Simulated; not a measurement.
**Band-structure calculation, with input and output: LaBr3**

- system: LaBr3 (4 atoms in the cell)
- method: DFT, r2SCAN+rVV10, plane waves, PAW, no spin polarisation

The structure was built on a prototype by a generator. The geometry comes from this level: r2scan-rvv10.

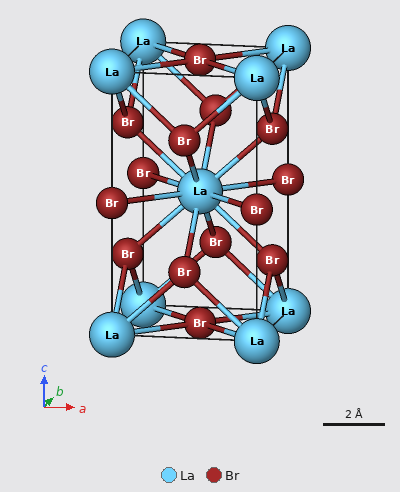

**Figure 1.** The input geometry (ball-and-stick view of the cell 2 times as large as that of the calculation, set on its symmetry axes, seen slightly off an axis).

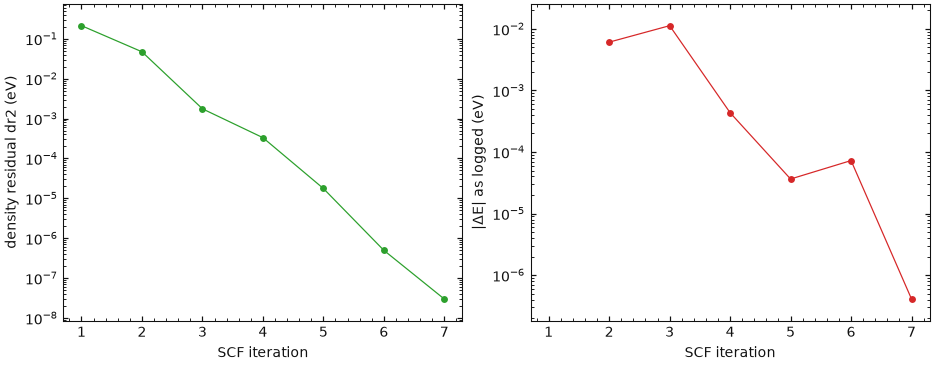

**Figure 2.** Convergence of the self-consistent field: density residual dr2 and size of the energy change against the SCF iteration. The residual falls at every step.

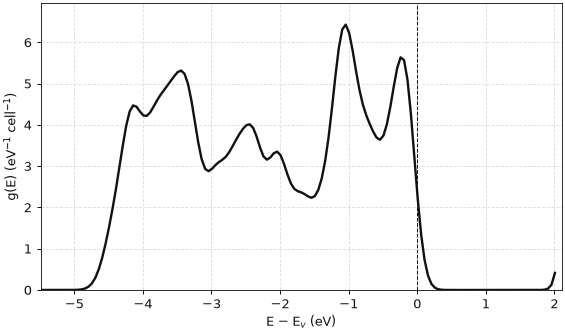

**Figure 3.** Density of states (the curve is built from the levels of the k mesh with Gaussians 0.3 eV wide, which also blur the band edges), with energies from the valence-band top. There is a gap of 2.31 eV on the k-point mesh. The curves stop near 0.9 eV above the Fermi level, where the computed bands end. Small ripples come from the finite k-point mesh.

The input that produced these results follows, with the program's output.

Input:
```yaml
crystal:
  lattice:
    - [-2.4409438708, 2.4409438708, 4.4321957636]
    - [2.4409438708, -2.4409438708, 4.4321957636]
    - [2.4409438708, 2.4409438708, -4.4321957636]
  atoms:
    - { symbol: La, position: [0.0, 0.0, 0.0] }
    - { symbol: Br, position: [0.5, 0.5, 0.0] }
    - { symbol: Br, position: [0.75, 0.25, 0.5] }
    - { symbol: Br, position: [0.25, 0.75, 0.5] }
kpoints:
  mp_grid: { grid: [8, 8, 8] }
  band_path:
    path:
      - [0.0, 0.0, 0.0]
      - [0.0, 0.0, 0.5]
      - [0.25, 0.25, 0.25]
      - [0.0, 0.5, 0.0]
      - [0.5, 0.5, -0.5]
      - [0.3258259266, 0.6741740734, -0.3258259266]
      - [-0.3258259266, 0.3258259266, 0.3258259266]
      - [-0.1516518532, 0.1516518532, 0.5]
      - [0.5, 0.5, -0.1516518532]
    npoints: 1
hamiltonian:
  xc: r2scan
  dispersion: rvv10
scf:
  occupations: { method: fermi_dirac, width: 0.03 }
  n_extra_bands: 5
output:
  forces: true
  stress: true
  eigenvalues: true
```

Launch command:
```bash
dft run input.yaml --threads 2 --pin off --max-ram 2211MiB --backend cpu --events-out ev --progress --plain --runs-dir out
```

What the program printed:
```
scf.n_extra_bands = 5 over 16 filled bands (N_el = 32.0): the run solves 21 bands
Engine: dft, x86_64-unknown-linux-gnu
Pseudopotentials: kind: paw
Pseudopotential: La, paw, valence charge 11, recommended cutoff 500 eV (meta_gga), La.paw
Pseudopotential: Br, paw, valence charge 7, recommended cutoff 500 eV (meta_gga), Br.paw
Functional definition: r2SCAN+rVV10
  parameter k0 = 0.174
  parameter k1 = 0.065
  parameter a1 = 4.9479
  exchange = r2scan_x(k0 = k0, k1 = k1, a1 = a1)
  correlation = r2scan_c + rvv10(11.95, 0.0093)
Crystal: 4 atoms, lattice volume = 105.632 Å³
Basis set: ecut = 500 eV, 2657 PW (Γ), exchange–correlation on 192×192×192 points (64 copies of the dense FFT grid, shifted against one another)
Bands: 21, of which v1, the nominal top of the filled ones, is band 16 counted from 1 (15 counted from 0)
Symmetry: 16 space group operations
Space group: I4/mmm (ITA 139), of the structure as read, at distance tolerance 4.7e-5 Å
k-points: 59 of 512
Non-local potential: La, projectors of the file, l = 0: 3, l = 1: 2, l = 2: 2, l = 3: 3
Non-local potential: Br, projectors of the file, l = 0: 2, l = 1: 2, l = 2: 2
PAW form: soft (Blöchl's): semilocal exchange-correlation on the pseudo side does not see the compensation charge
rVV10 density: all electrons in the spheres
PAW frozen core: La, regenerated for the run's functional (the file was generated under x = pbe(κ = 0.804, μ = 0.2195149727645171), c = pbe(β = 0.06672455060314922))
PAW frozen core: Br, regenerated for the run's functional (the file was generated under x = pbe(κ = 0.804, μ = 0.2195149727645171), c = pbe(β = 0.06672455060314922))
PAW one-centre angular grid: La, 974 points (default); XC on 160 Gauss nodes
PAW one-centre angular grid: Br, 302 points (default); XC on 160 Gauss nodes
Initial density: superposition of atomic densities (neutral atoms: chi_scale 0, normalization atom), corrected by the library's trained network
Initial wavefunctions: pseudopotential atomic-orbital guess
Functional: x = r2scan, c = r2scan + rvv10(b = 11.95, C = 0.0093); τ floored in thin density (d = 2e-4 eV/Å³)
SCF iter   1: F=—  HF=-14644.761219 eV  |F-HF|=—  |Δ(HF+E_count)|=         —  Δρ=9.70e-3  dr2=2.14e-1  dr2_τ=1.70e-2  ethr=1.77e-3  ⟨swp⟩=6.3  Hψ=5619  notcnv=0
preconditioner: auto → none  [insulator: Δε(μ)=2.547 eV  Ē_g=10.720 eV  σ=0.030 eV  W_gap=1.00  n_scr=14 (ndim 8)  ℏωp=19.8 eV  f_vac=0.000  D(μ)=0.00/eV (n_scr^D=0)  ε∞_Penn≈4.4]
SCF iter   2: F=—  HF=-14644.755122 eV  |F-HF|=—  |Δ(HF+E_count)|=   6.10e-3  Δρ=4.45e-3  dr2=4.74e-2  dr2_τ=5.55e-3  ethr=6.69e-4  ⟨swp⟩=3.0  Hψ=3242  notcnv=0
SCF iter   3: F=—  HF=-14644.743788 eV  |F-HF|=—  |Δ(HF+E_count)|=   1.13e-2  Δρ=1.51e-3  dr2=1.76e-3  dr2_τ=1.20e-4  ethr=1.48e-4  ⟨swp⟩=3.9  Hψ=2595  notcnv=0
SCF iter   4: F=—  HF=-14644.744223 eV  |F-HF|=—  |Δ(HF+E_count)|=   4.35e-4  Δρ=4.38e-4  dr2=3.33e-4  dr2_τ=2.58e-5  ethr=5.49e-6  ⟨swp⟩=2.7  Hψ=2569  notcnv=0
SCF iter   5: F=—  HF=-14644.744187 eV  |F-HF|=—  |Δ(HF+E_count)|=   3.64e-5  Δρ=1.12e-4  dr2=1.77e-5  dr2_τ=8.73e-7  ethr=1.04e-6  ⟨swp⟩=2.5  Hψ=2037  notcnv=0
SCF iter   6: F=—  HF=-14644.744259 eV  |F-HF|=—  |Δ(HF+E_count)|=   7.26e-5  Δρ=2.33e-5  dr2=4.98e-7  dr2_τ=6.81e-8  ethr=5.53e-8  ⟨swp⟩=2.2  Hψ=2133  notcnv=0
SCF iter   7: F=-14644.744260 eV  HF=-14644.744260 eV  |F-HF|=5.56e-9  |Δ(HF+E_count)|=   4.08e-7  Δρ=6.09e-6  dr2=2.99e-8  dr2_τ=2.70e-9  ethr=3.13e-10  ⟨swp⟩=6.9  Hψ=6319  notcnv=0
SCF 1 converged in 7 iterations: F = -14644.744260 eV  dr2 = 2.99e-8
  greatest PAW one-centre occupation: 0.966 electrons in one spin orbital (limit 2), on the La atom at site 0 (counted from 0), in its partial waves of l = 0
NSCF: frozen V_eff on 9 k-points
SCF converged after 7 iterations
Free energy (F): -14644.744260 eV
Harris-Foulkes:  -14644.744260 eV  (|F-HF|=5.56e-9)
Internal energy: -14644.744260 eV  (E = F + TS)
E sigma→0 (E₀):  -14644.744260 eV
Fermi energy:    8.288522 eV
--- Per-component energies (eV) ---
  E_band       = -65.234544
  E_kinetic    = 592.285058
  E_local      = -780.120546  (includes V_loc(G=0)·N_el)
  E_nonlocal   = 305.458434
  E_hartree    = 196.222819
  E_xc         = -879.249809
  E_vxc        = -503.484440  (∫ρ·V_xc dr)
  E_paw        = -12249.127024  (= ΣΔE_a)
  E_vpaw       = -96.156655  (= ΣTr[D̂ρ^β])
  E_aug_tail   = -0.000000  (compensation charges beyond the density's cutoff)
  E_vtau       = 24.338175  (kinetic-family band-sum trace: ∫τ·v_τ [+ j·A + Jᵃ·Aᵃ] dr)
  E_ewald      = -1829.807123
  E_core_change = -0.406069  (= ΣΔE_core)
  E_smearing   = -0.000000  (= −TS)
  E_closure    = -0.000000  (closes the sum)
  Σ components = -14644.744260   (vs F -14644.744260, Δ=0.00e0)
--- Forces (eV/Å), atoms counted from 1 ---
  atom   1  La     0.00000000     0.00000000    -0.00000000
  atom   2  Br     0.00000000     0.00000000    -0.00000000
  atom   3  Br    -0.00000000    -0.00000000     0.00000000
  atom   4  Br    -0.00000000    -0.00000000     0.00000000
  max |Σ_I F_I| component: 6.94e-18 eV/Å
--- Stress (GPa, compression-positive) ---
        0.015286       0.000000       0.000000
        0.000000       0.015286       0.000000
        0.000000       0.000000      -0.012276
  P = ⅓ Tr σ = 0.0061 GPa (0.061 kbar)
--- Band table (eV; the first three rows and the last of 59) ---
  k-point 0: bands = ["-26.6375", "-9.7699", "-9.7699", "-9.7592", "-8.2678", "-6.8539", "-6.3147", "3.4888", "3.4888", "3.5991", "3.9534", "4.7043", "4.7043", "6.8504", "6.8504", "7.0812", "9.4997", "9.6020", "9.6067", "9.6320", "9.6320"]
  k-point 1: bands = ["-26.6366", "-9.8397", "-9.7800", "-9.7596", "-8.0956", "-6.9303", "-6.3567", "3.0838", "3.6561", "3.8464", "4.0916", "4.4275", "5.1889", "6.2261", "6.8542", "6.9963", "9.5417", "9.6011", "9.6041", "9.6051", "9.6127"]
  k-point 2: bands = ["-26.6344", "-9.9463", "-9.8044", "-9.7607", "-7.7175", "-7.1047", "-6.5000", "2.8432", "3.3557", "4.0492", "4.4562", "4.8085", "5.1967", "5.9317", "6.8694", "6.8725", "9.5143", "9.5746", "9.5845", "9.6124", "9.6151"]
  k-point 58: bands = ["-26.6353", "-10.0746", "-9.7838", "-9.7838", "-7.3100", "-6.9771", "-6.9297", "3.3119", "3.3119", "3.9466", "5.2428", "5.9406", "6.0612", "6.0612", "6.1920", "6.1920", "9.4920", "9.5446", "9.5562", "9.6601", "9.6601"]
```

File bands.tsv:
```
# k_distance	band_0	band_1	band_2	band_3	band_4	band_5	band_6	band_7	band_8	band_9	band_10	band_11	band_12	band_13	band_14	band_15	band_16	band_17	band_18	band_19	band_20
# fermi_ev = 8.288522
# lock_threshold_ev = 1e-6
# [0, 0, 0] at k_distance = 0.000000
# [0, 0, 0.5] at k_distance = 0.910075
# [0.25, 0.25, 0.25] at k_distance = 1.264481
# [0, 0.5, 0] at k_distance = 1.908001
# [0.5, 0.5, -0.5] at k_distance = 2.642658
# [0.3258259266, 0.6741740734, -0.3258259266] at k_distance = 3.090996
# [-0.3258259266, 0.3258259266, 0.3258259266] at k_distance = 3.900192
# [-0.1516518532, 0.1516518532, 0.5] at k_distance = 4.348530
# [0.5, 0.5, -0.1516518532] at k_distance = 5.157726
# levels_relative_to = fermi_ev
# free_energy_ev = -14644.744260
# largest_residual_norms_ev = 1.898e-3 7.445e-4 7.073e-4 7.100e-4 1.455e-3 8.770e-4 8.766e-4 1.090e-3 1.281e-3 1.043e-3 9.908e-4 9.480e-4 8.725e-4 5.318e-4 7.028e-4 7.792e-4 2.113e-3 1.408e-3 5.274e-4 1.557e-3 1.427e-3
0.000000	-34.926066	-18.058418	-18.058418	-18.047772	-16.556351	-15.142384	-14.603198	-4.799739	-4.799739	-4.689448	-4.335128	-3.584214	-3.584214	-1.438106	-1.438106	-1.207349	1.211162	1.313490	1.318216	1.343455	1.343455
0.910075	-34.919789	-18.292140	-18.127371	-18.051213	-15.619336	-15.367730	-15.222750	-5.444272	-5.104415	-5.001733	-3.932387	-3.146846	-1.779991	-1.605647	-1.333897	-1.210219	1.202427	1.269731	1.302515	1.355209	1.355403
1.264481	-34.919789	-18.213335	-18.213335	-18.051870	-15.490096	-15.490096	-15.220228	-5.791086	-4.718843	-4.718843	-4.496116	-2.024023	-2.024023	-1.741088	-1.647805	-1.580726	1.237956	1.237956	1.287811	1.344248	1.384579
1.908001	-34.922313	-18.331977	-18.082505	-18.054793	-15.679881	-15.554036	-14.856296	-5.395046	-4.682460	-4.427279	-3.548391	-3.335277	-3.226404	-2.496979	-2.139084	-1.243410	1.217238	1.256224	1.274749	1.308703	1.309393
2.642658	-34.923870	-18.363109	-18.072300	-18.072300	-15.598554	-15.265650	-15.218267	-4.976602	-4.976602	-4.341899	-3.045710	-2.347962	-2.227314	-2.227314	-2.096537	-2.096537	1.203509	1.256071	1.267661	1.371540	1.371540
3.090996	-34.922366	-18.242988	-18.219834	-18.060209	-15.581359	-15.419764	-15.049610	-5.314446	-4.778330	-3.952751	-3.846016	-3.287732	-3.135326	-2.241261	-2.052331	-1.182021	1.222033	1.273736	1.285239	1.289488	1.291303
3.900192	-34.922366	-18.242988	-18.219834	-18.060209	-15.581359	-15.419764	-15.049610	-5.314446	-4.778330	-3.952751	-3.846016	-3.287732	-3.135326	-2.241261	-2.052331	-1.182021	1.222033	1.273736	1.285239	1.289488	1.291303
4.348530	-34.920624	-18.246681	-18.137045	-18.119835	-15.615667	-15.339421	-15.178505	-5.597725	-4.990737	-4.442370	-3.781553	-3.428160	-2.139340	-1.736559	-1.621874	-1.464463	1.235165	1.280207	1.289538	1.324527	1.331849
5.157726	-34.920624	-18.246681	-18.137045	-18.119835	-15.615667	-15.339421	-15.178505	-5.597725	-4.990737	-4.442370	-3.781553	-3.428160	-2.139340	-1.736559	-1.621874	-1.464463	1.235165	1.280207	1.289538	1.324527	1.331849
```

Summary:

- outcome: converged
- space group (tolerance 0.01 Å): I4/mmm (139)
- electrons treated: 32
- free energy: −14644.7443 eV
- Fermi energy: 8.289 eV
- gap on the k-point mesh: 2.31 eV
- pressure: 0.01 GPa
- largest force (length of the vector): under 0.001 eV/Å
- hardware: 2 threads of AMD EPYC (Zen 3), 189 GiB of memory available, shared host
- wall time: 24 s (CPU time 45 s)
- peak memory: 0.99 GiB
